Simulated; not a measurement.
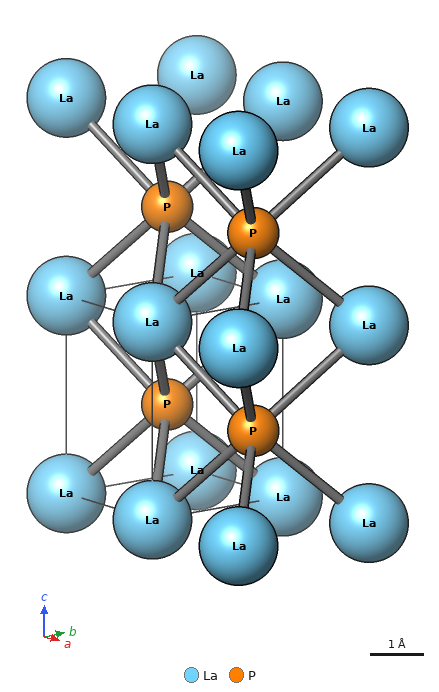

This is solid LaP (built on the WC type). The picture is a ball-and-stick view of the cell of the calculation, repeated 2 × 1 × 2 with one cell outlined, seen slightly off an axis.

Method: DFT r2SCAN, scalar-relativistic, plane waves, PAW. Set-up: plane-wave cutoff 500 eV; k-point mesh 10 × 10 × 10; occupations gaussian; smearing width 0.05 eV; no spin polarisation.

Change: The cell is strained by +1.0 % along [1 2 2], −1.0 % along [1 2 −2], none along the third axis (volume 0.0 %), the atoms keeping their fractional coordinates. No relaxation follows.

### What does the calculation give for the changed structure?

The energy changes by less than 1 meV per atom. The pressure goes from 0.1 to 0.1 GPa. The principal stresses (compression positive) are 0.3 GPa along [1 2 −2], 0.1 GPa along a, −0.1 GPa along [1 2 2]. The forces stay under 0.01 eV/Å. Among the bonded contacts that change: La–P 3.046 → 3.016 to 3.075 Å. The space group (tolerance 0.01 Å) goes from P-6m2 (No. 187) to Cm (No. 8).

Wall times with 2 atoms in the input: r2SCAN fixed-volume relaxation, 15 s; r2SCAN single point, 24 s. They ran on 2 threads of Arm Neoverse V2. Each time covers all that its run computed. The hosts were shared, and the program was a development build.
